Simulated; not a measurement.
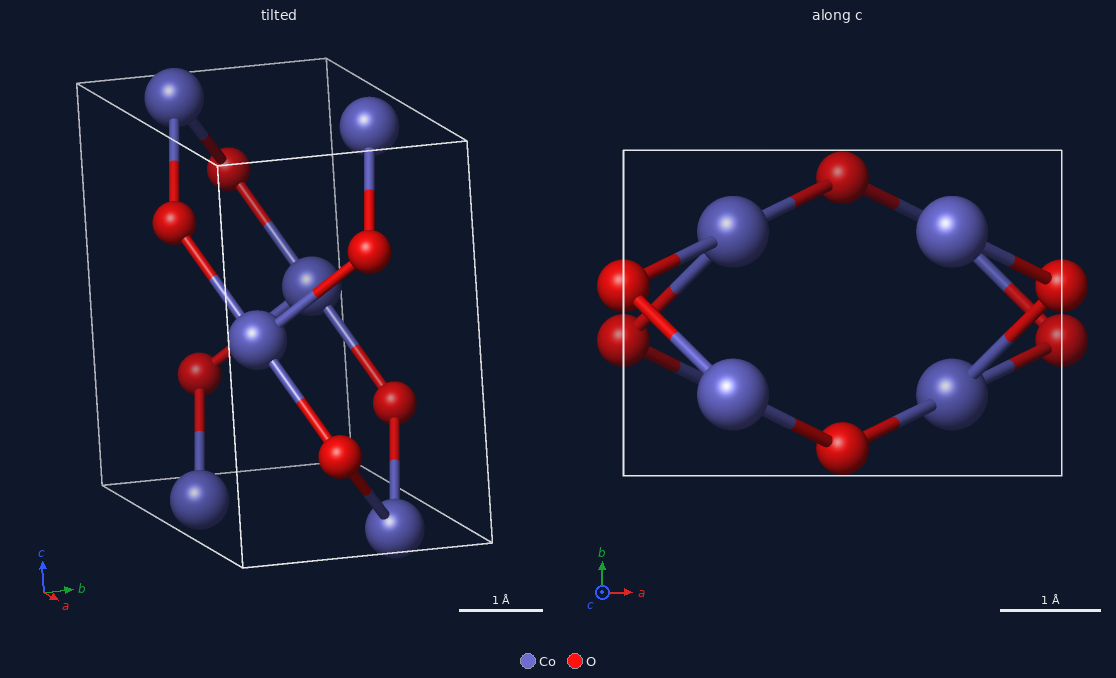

A ball-and-stick rendering, viewed slightly off an axis and along the c axis. One conventional unit cell is framed, with atoms on its boundary repeated. Cell: a = 4.46 Å, b = 3.27 Å, c = 4.90 Å, α = 90.00°, β = 99.48°, γ = 90.00°.

Provenance: a generated cell, made by putting these elements into a known structure type (the compound may or may not exist in this form); not relaxed. A calculation with the program used it as input.

State composition, symmetry and coordination.

The material is CoO. The structure has C2/c (No. 15) symmetry and a base-centred monoclinic lattice. One cell contains 4 Co, 4 O, 8 atoms in all. About every Co there are four O in a distorted square planar arrangement at about 1.9 Å. The neighbours of O are four Co at about 1.9 Å. Some metal-metal contacts may not be counted. The bonds build a three-dimensional framework.

All computed values are from the program, DFT, PAW plane waves, PBE. Settings: a plane-wave cutoff of 420 eV, k-points about 0.34 Å⁻¹ apart, Fermi-Dirac smearing of 0.1 eV, spinor wavefunctions.

Which atoms carry magnetic moments in this run, and how do they order?

The state reached is ferromagnetic. Sizes: Co 0.9 μB; net moment 1.9 μB in the run's cell of 4 atoms.

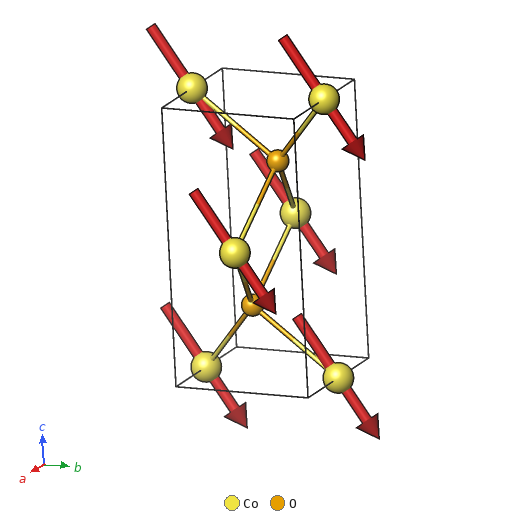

Site moments above 0.25 μB as arrows, small induced ones on non-metal atoms left out (red along the largest or up, blue against, purple across). The run's cell of 4 atoms is drawn, so axes and origin can differ from the first picture.

Predict the gap.

No gap: in this calculation bands cross the Fermi level.

How are the electrons shared out in a Bader analysis?

Co +1.05 e; O -1.05 e.

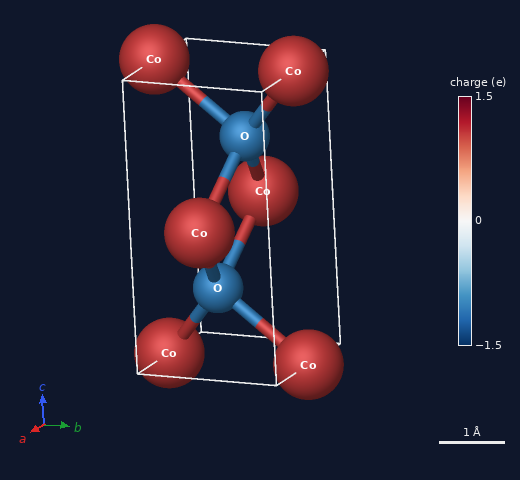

The atoms coloured by those charges. The run's cell of 4 atoms is drawn, so axes and origin can differ from the first picture.

Does this geometry sit at a stationary point of the energy?

No. The largest force is 0.61 eV/Å, on O. The pressure is 18.2 GPa, so the cell would expand. The stress isn't hydrostatic: its largest component is 26.3 GPa in size.

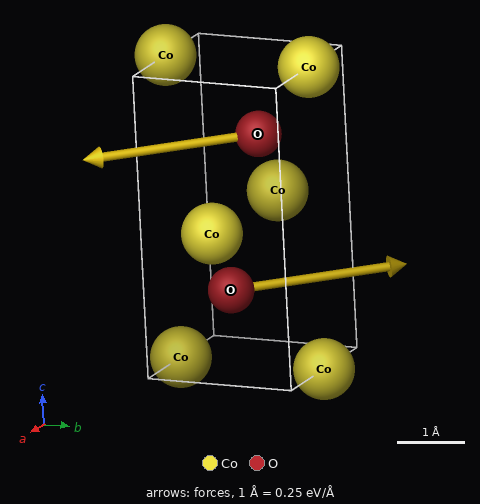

The forces as arrows. The run's cell of 4 atoms is drawn, so axes and origin can differ from the first picture.

Time and hardware: the run behind this (4 atoms in its input) took 3.1 min of wall time on 2 threads (processor not recorded). The program was a development build.
